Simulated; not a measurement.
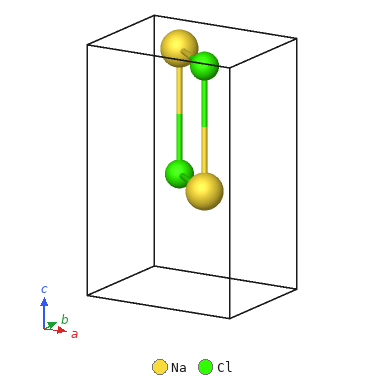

System: NaCl, space group P6_3/mmc (No. 194) (cell built by us, not taken from a database). The picture shows the cell.

Input file:
```
crystal:
  lattice:
    - [4.7819538246, 0.0, 0.0]
    - [-2.3909769123, 4.1412934918, 0.0]
    - [0.0, 0.0, 5.6557339358]
  atoms:
    - { symbol: Na, position: [0.3333333333, 0.6666666667, 0.9375004632] }
    - { symbol: Na, position: [0.6666666667, 0.3333333333, 0.4375004632] }
    - { symbol: Cl, position: [0.3333333333, 0.6666666667, 0.4374995368] }
    - { symbol: Cl, position: [0.6666666667, 0.3333333333, 0.9374995368] }
basis:
  ecutwfc: 420
kpoints:
  mp_grid: { grid: [6, 6, 4] }
hamiltonian:
  xc: pbe
scf:
  occupations: { method: fixed }
output:
  eigenvalues: true
phonons:
  method: dfpt
  dielectric: true
  rigid_motions: translations
  eigenvectors: true
  qmesh: [2, 2, 1]
  temperatures: { t_max: 1000, t_step: 100 }
  qpath:
    path:
      - [[0.0, 0.0, 0.0], [0.5, 0.0, 0.0], [0.33333333, 0.33333333, 0.0], [0.0, 0.0, 0.0], [0.0, 0.0, 0.5], [0.5, 0.0, 0.5], [0.33333333, 0.33333333, 0.5], [0.0, 0.0, 0.5]]
      - [[0.5, 0.0, 0.5], [0.5, 0.0, 0.0]]
      - [[0.33333333, 0.33333333, 0.5], [0.33333333, 0.33333333, 0.0]]
    npoints: 8
```

Run as:
```bash
dft run input.yaml --threads 1 --pin off --max-ram 2048MiB --backend cpu --events-out ev --progress --plain --runs-dir out
```

How it was computed, with an electronic-structure code: harmonic phonon frequencies at the irreducible points of a q mesh with atoms at rest in the given cell, q in fractions of the reciprocal cell vectors, no long-range term at q = 0, imaginary frequencies are negative, the first points where there are many; plane waves with PAW datasets. Level: PBE, no spin polarisation.

wave cutoff 420 eV; k mesh 6×6×4; occupations fixed; pressure 0 GPa; phonon method linear response; q mesh 2×2×1.

Predict the phonon frequencies at several wave vectors (in fractions of the reciprocal vectors of the given cell).

No frequency is imaginary, so the structure is stable to these displacements at the wave vectors computed. The highest mode among the wave vectors computed lies at 183.8 cm⁻¹, at (0 −0.5 0) (at the zone centre itself the field of polar modes is left out).

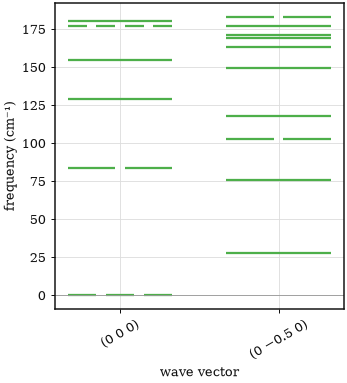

Imaginary frequencies are drawn as negative.

Caveats: structure snapped to symmetry.

Cost: the PBE phonon run behind this took 81 s on one thread of Intel Xeon 6975P-C (Granite Rapids), with a peak memory of 0.8 GiB. The host was shared, so the time is rough. The program was a development build.
